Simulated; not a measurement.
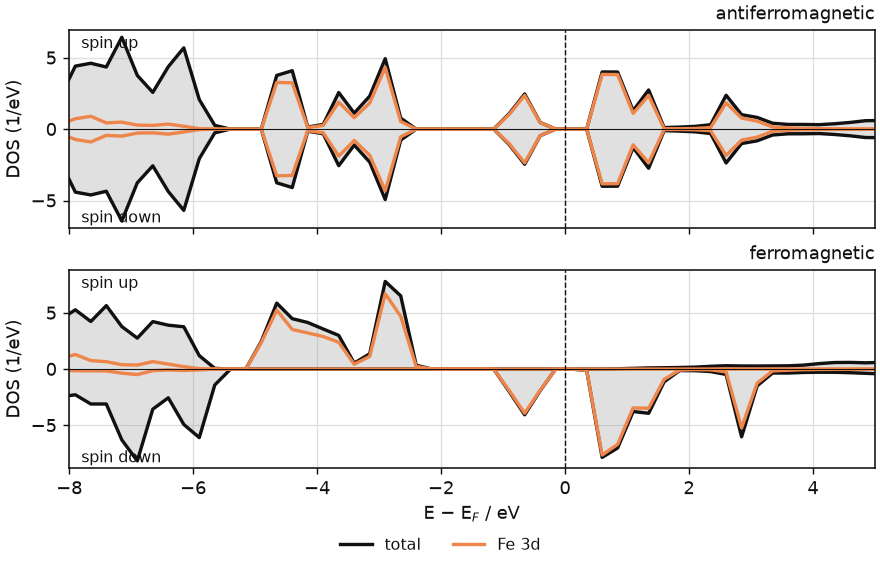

Spin-resolved densities of states of FeF2, space group P4_2/mnm (No. 136), 6 atoms in the cell, a structure borrowed from another compound, in two magnetic states on the same cell (spin down negative; each from its own Fermi level). Computed with an electronic-structure code: DFT with r2SCAN, PAW plane waves, spin-polarised, 5×5×7 k mesh, 500 eV cutoff.

How does the magnetic order change the electronic structure?

Antiferromagnetic: net moment 0.0 μB, local moments 7.7 μB in all, gap 1.06 eV; ferromagnetic: net moment 8.0 μB, local moments 8.0 μB in all, gap 0.94 eV.

Which of these states is lowest in energy?

The two lowest lie within 7 meV an atom, the antiferromagnetic one lower, which is too close to call at this level.

The structure was built from a prototype or by substitution, so it need not be a known phase.

Of two timed runs behind this (inputs of 6 atoms), the shorter needed 68 s of wall time and the longer 94 s, on one thread (processor not recorded). The program was a development build.
